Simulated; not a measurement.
# Run report: TiN, geometry relaxation (part 2 of 2)

The same run, continued: TiN (2 atoms in the cell); DFT, PBE, PAW with the program's default frozen-core files, scalar-relativistic, no spin polarisation; cutoff 420 eV, 16×16×16 k-mesh, Fermi–Dirac smearing of 0.03 eV. The structure was built on a prototype by a generator; it need not be a known phase. It belongs to a series of runs on one base structure; here: cell and atoms relaxed from a first guess.

Geometry of the input (Å; fractional positions):
```
0.0000  2.2323  2.2323
2.2323  0.0000  2.2323
2.2323  2.2323  0.0000
Ti 0.0000  0.0000  0.0000
N  0.5000  0.5000  0.5000
```

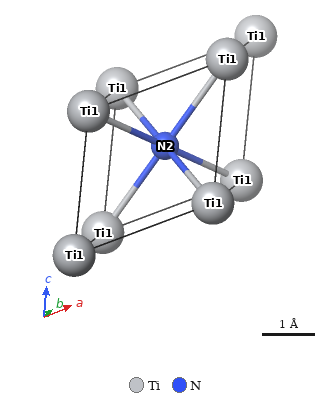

**Figure 1.** The geometry at step 3 of the log (ball-and-stick view of the cell of the calculation, seen slightly off an axis; atoms are numbered from 1 in the order of the input).

## What the program printed, continued
```
SCF iter   1: F=—  HF=-2887.108998 eV  |F-HF|=—  |Δ(HF+E_count)|=         —  Δρ=9.84e-6  dr2=3.34e-9  ethr=1.24e-9  ⟨swp⟩=3.0  Hψ=14323  notcnv=0
preconditioner: auto → none  [metal: Δε(μ)=0.004 eV  Ē_g=9.598 eV  σ=0.030 eV  W_gap=0.03  n_scr=8 (ndim 8)  ℏωp=25.5 eV  f_vac=0.000  D(μ)=1.28/eV (n_scr^D=14)]
SCF iter   2: F=—  HF=-2887.109001 eV  |F-HF|=—  |Δ(HF+E_count)|=   2.66e-6  Δρ=4.57e-6  dr2=4.94e-10  ethr=1.96e-11  ⟨swp⟩=2.0  Hψ=2486  notcnv=0
iter 3 did not close the SCF: its close was put off for the readings that it lacked (scf_convergence_deferred on its scf_iter line)
SCF iter   3: F=-2887.109001 eV  HF=-2887.109001 eV  |F-HF|=4.09e-11  |Δ(HF+E_count)|=   1.55e-9  Δρ=7.55e-7  dr2=1.82e-11  ethr=2.91e-12  ⟨swp⟩=2.5  Hψ=2830  notcnv=0
iter 4 did not close the SCF: its close was put off for the readings that it lacked (scf_convergence_deferred on its scf_iter line)
SCF iter   4: F=-2887.109001 eV  HF=-2887.109001 eV  |F-HF|=1.82e-12  |Δ(HF+E_count)|=  4.46e-11  Δρ=1.24e-7  dr2=6.49e-13  ethr=1.00e-12  ⟨swp⟩=1.0  Hψ=1885  notcnv=0
iter 5 did not close the SCF: its close was put off for the readings that it lacked (scf_convergence_deferred on its scf_iter line)
SCF iter   5: F=-2887.109001 eV  HF=-2887.109001 eV  |F-HF|=9.09e-13  |Δ(HF+E_count)|=  1.82e-12  Δρ=1.75e-8  dr2=3.28e-14  ethr=1.00e-12  ⟨swp⟩=1.0  Hψ=1885  notcnv=0
iter 6 did not close the SCF: its close was put off for the readings that it lacked (scf_convergence_deferred on its scf_iter line)
SCF iter   6: F=-2887.109001 eV  HF=-2887.109001 eV  |F-HF|=9.09e-13  |Δ(HF+E_count)|=  4.55e-13  Δρ=2.63e-9  dr2=8.61e-16  ethr=1.00e-12  ⟨swp⟩=1.0  Hψ=1885  notcnv=0
SCF iter   7: F=-2887.109001 eV  HF=-2887.109001 eV  |F-HF|=9.09e-13  |Δ(HF+E_count)|=    0.00e0  Δρ=7.77e-10  dr2=7.23e-17  ethr=1.00e-12  ⟨swp⟩=2.0  Hψ=4883  notcnv=0
SCF 6 converged in 7 iterations: F = -2887.109001 eV  dr2 = 7.23e-17
relax step   6: F+E_penalty+E_count = -2887.10900083 eV  Δ(F+E_penalty+E_count) = +9.730e-5 eV  max|allowed force component| = 2.630e-30 eV/Å  Δτ_max = 0.0000 Å  P = +0.001 GPa  Ω = 19.149 Å³  stress off target by 1.33e-3 GPa  SCF on the basis re-selected at this cell (its energy is not comparable with the rows above)  (7 SCF iters)
```

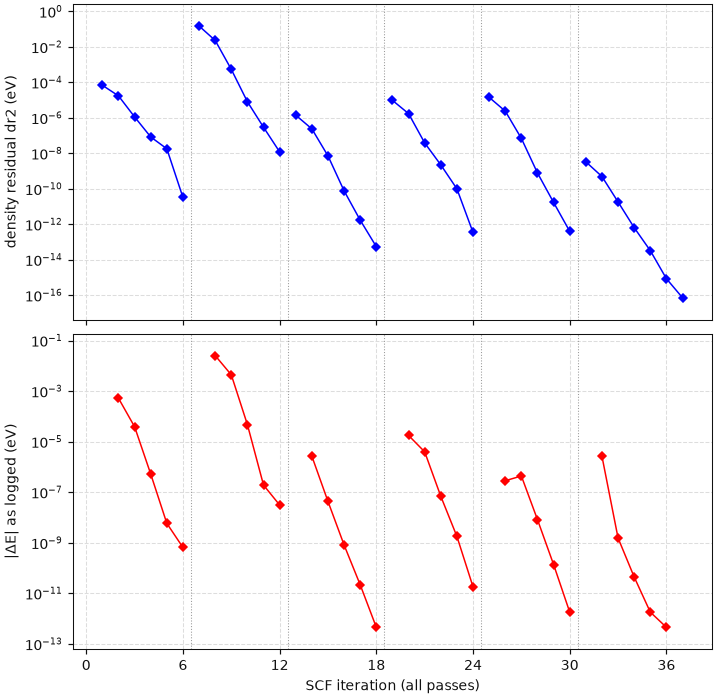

**Figure 2.** Convergence of the self-consistent field: density residual dr2 and size of the energy change against the SCF iteration. The dotted lines part the SCF passes of the relaxation: geometry steps, rejected trials and re-solves on a re-selected basis. The 6 passes take 6 to 7 iterations each, 37 in all.

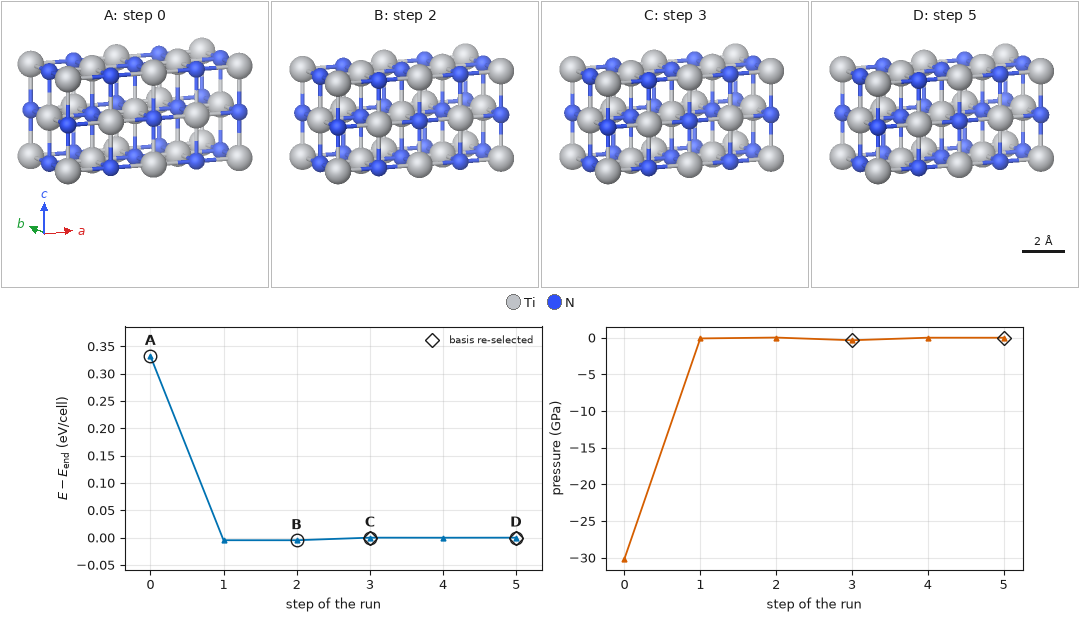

**Figure 3.** Frames of the relaxation (ball-and-stick view of the cell 4 times as large as that of the calculation, set on its symmetry axes, repeated 2 × 1 × 1, seen slightly off an axis) above the curves, on which the letters mark them (the first geometry is step 0 here and step 1 in the log).

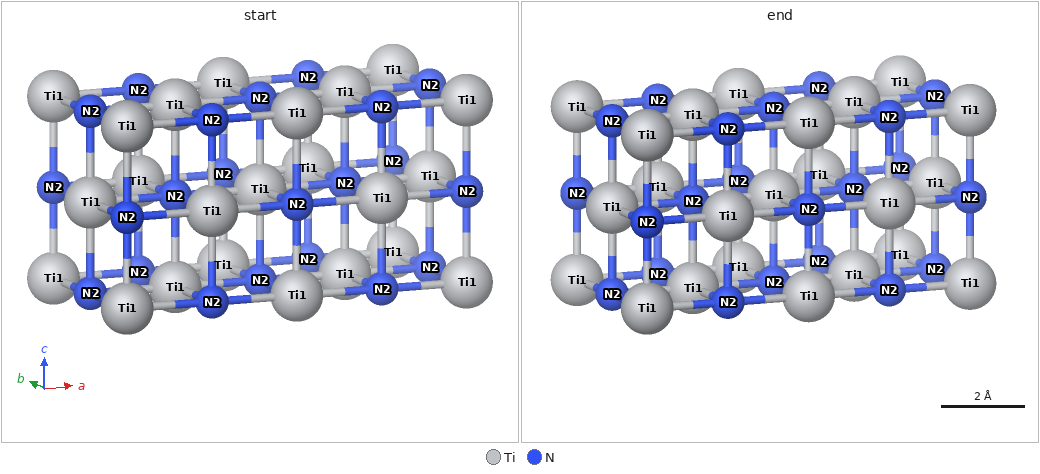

**Figure 4.** Before (left) and after (right) the relaxation, at one scale (ball-and-stick view of the cell 4 times as large as that of the calculation, set on its symmetry axes, repeated 2 × 1 × 1, seen slightly off an axis). No atom moves by more than 0.005 Å relative to the cell. Cell: a = b = c 4.465 → 4.247 Å (−4.9 %). Volume −13.9 %. Among the contacts that change: Ti1–N2 2.232 → 2.123 Å. The space group stays Fm-3m (No. 225). The energy falls by 0.332 eV per cell of the calculation in 3 geometry steps. All forces vanish by symmetry, so only the cell relaxes. The pressure goes from −30.12 to 0.00 GPa. The energy change given includes the shifts at the re-selections in mid-walk, which come without any move. A last SCF at the same geometry on a re-selected plane-wave basis shifts the energy by +0.1 meV per cell of the calculation. (Atoms are counted from 1 in the order of the input.)

```
basis re-selected at this cell: Δ(F+E_penalty+E_count) = +9.730e-5 eV, ΔP = -0.004 GPa vs the last step (what re-selecting the basis moved, of the pressure what is left beyond the Pulay correction that the steps carried, after the strain that the cell walked since its last selection, with what the two solves' SCF thresholds leave and, on support functions, any second-order correction that the steps lacked; it is no measure of the basis error at this ecutwfc). This SCF's stress stands 1.33e-3 GPa from its target on what of the cell is left free (relax.cell.stress_tol is 5.00e-2 GPa) and its largest allowed force component is 2.63e-30 eV/Å (relax.f_tol is 5.00e-3 eV/Å): within both
SCF converged after 7 iterations
Free energy (F): -2887.109001 eV
Harris-Foulkes:  -2887.109001 eV  (|F-HF|=9.09e-13)
Internal energy: -2887.105537 eV  (E = F + TS)
E sigma→0 (E₀):  -2887.107269 eV
Entropy (-TS):   -0.003464 eV (-1.732 meV/atom)
Fermi energy:    17.077730 eV
--- Per-component energies (eV) ---
  E_band       = -93.094726
  E_kinetic    = 406.339401
  E_local      = -790.597928  (includes V_loc(G=0)·N_el)
  E_nonlocal   = 51.262831
  E_hartree    = 314.961622
  E_xc         = -159.772641
  E_vxc        = -201.412074  (∫ρ·V_xc dr)
  E_paw        = -1174.000649  (= ΣΔE_a)
  E_vpaw       = -188.610417  (= ΣTr[D̂ρ^β])
  E_aug_tail   = 0.000217  (compensation charges beyond the density's cutoff)
  E_ewald      = -1535.298389
  E_smearing   = -0.003464  (= −TS)
  E_closure    = 0.000000  (closes the sum)
  Σ components = -2887.109001   (vs F -2887.109001, Δ=0.00e0)
--- Forces (eV/Å), atoms counted from 1 ---
  atom   1  Ti    -0.00000000     0.00000000     0.00000000
  atom   2  N      0.00000000    -0.00000000    -0.00000000
  max |Σ_I F_I| component: 4.21e-30 eV/Å
--- Stress (GPa, compression-positive) ---
        0.001326      -0.000000      -0.000000
       -0.000000       0.001326      -0.000000
        0.000000       0.000000       0.001326
  P = ⅓ Tr σ = 0.0013 GPa (0.013 kbar)
--- Relaxed structure (4 steps of the walk, 4 accepted, 2 SCFs on fresh bases) ---
  F+E_penalty+E_count = -2887.10900083 eV   max|allowed force component| = 2.630e-30 eV/Å   (the final SCF, on the basis selected at the relaxed cell)
  cell:  # Å, volume = 19.1492 Å³
    - [1.976447042447391e-33, 2.1234402709080324, 2.1234402709080324]
    - [2.1234402709080324, 2.906352438450836e-33, 2.1234402709080324]
    - [2.1234402709080324, 2.1234402709080324, 5.987062138652318e-34]
  atoms:
    - { symbol: Ti, position: [-1.2581953883825162e-35, 1.7075508842332774e-35, 2.2467774792523767e-35] }
    - { symbol: N, position: [0.5, 0.5, 0.5] }
```

## Trajectory as extended XYZ (Å, eV, eV/Å), 6 frames, from step=1 to step=6
```
2
Lattice="0.0000 2.2323 2.2323 2.2323 0.0000 2.2323 2.2323 2.2323 0.0000" Properties=species:S:1:pos:R:3:forces:R:3 step=1 energy=-2886.77666 pressure_GPa=-30.12
Ti    0.0000    0.0000    0.0000    0.0000   0.0000   0.0000
N     2.2323    2.2323    2.2323    0.0000   0.0000   0.0000
2
Lattice="0.0000 2.1246 2.1246 2.1246 0.0000 2.1246 2.1246 2.1246 0.0000" Properties=species:S:1:pos:R:3:forces:R:3 step=2 energy=-2887.11369 pressure_GPa=-0.09
Ti    0.0000    0.0000    0.0000    0.0000   0.0000   0.0000
N     2.1246    2.1246    2.1246    0.0000   0.0000   0.0000
2
Lattice="0.0000 2.1243 2.1243 2.1243 0.0000 2.1243 2.1243 2.1243 0.0000" Properties=species:S:1:pos:R:3:forces:R:3 step=3 energy=-2887.11372 pressure_GPa=0.02
Ti    0.0000    0.0000    0.0000    0.0000   0.0000   0.0000
N     2.1243    2.1243    2.1243    0.0000   0.0000   0.0000
2
Lattice="0.0000 2.1243 2.1243 2.1243 0.0000 2.1243 2.1243 2.1243 0.0000" Properties=species:S:1:pos:R:3:forces:R:3 step=4 energy=-2887.10900 pressure_GPa=-0.34
Ti    0.0000    0.0000    0.0000    0.0000   0.0000   0.0000
N     2.1243    2.1243    2.1243    0.0000   0.0000   0.0000
2
Lattice="0.0000 2.1234 2.1234 2.1234 0.0000 2.1234 2.1234 2.1234 0.0000" Properties=species:S:1:pos:R:3:forces:R:3 step=5 energy=-2887.10910 pressure_GPa=0.01
Ti    0.0000    0.0000    0.0000    0.0000   0.0000   0.0000
N     2.1234    2.1234    2.1234    0.0000   0.0000   0.0000
2
Lattice="0.0000 2.1234 2.1234 2.1234 0.0000 2.1234 2.1234 2.1234 0.0000" Properties=species:S:1:pos:R:3:forces:R:3 step=6 energy=-2887.10900 pressure_GPa=0.00
Ti    0.0000    0.0000    0.0000    0.0000   0.0000   0.0000
N     2.1234    2.1234    2.1234    0.0000   0.0000   0.0000
```

## Key numbers

```csv
quantity,value
outcome,converged
space group (tolerance 0.01 Å),Fm-3m (225)
electrons treated,17
free energy,−2887.1090 eV
Fermi energy,17.078 eV
pressure,0.00 GPa
final volume,19.15 Å³
largest force (length of the vector) at the end,under 0.001 eV/Å
final cell,"a = 3.003 Å, b = 3.003 Å, c = 3.003 Å, α = 60.00°, β = 60.00°, γ = 60.00°"
wall time,11 s
peak memory,0.33 GiB
```

The cell holds an odd number of electrons but the run has no spin polarisation.

Hardware used: one thread of Arm Neoverse V2. The host was shared with other jobs. The program was a development build.
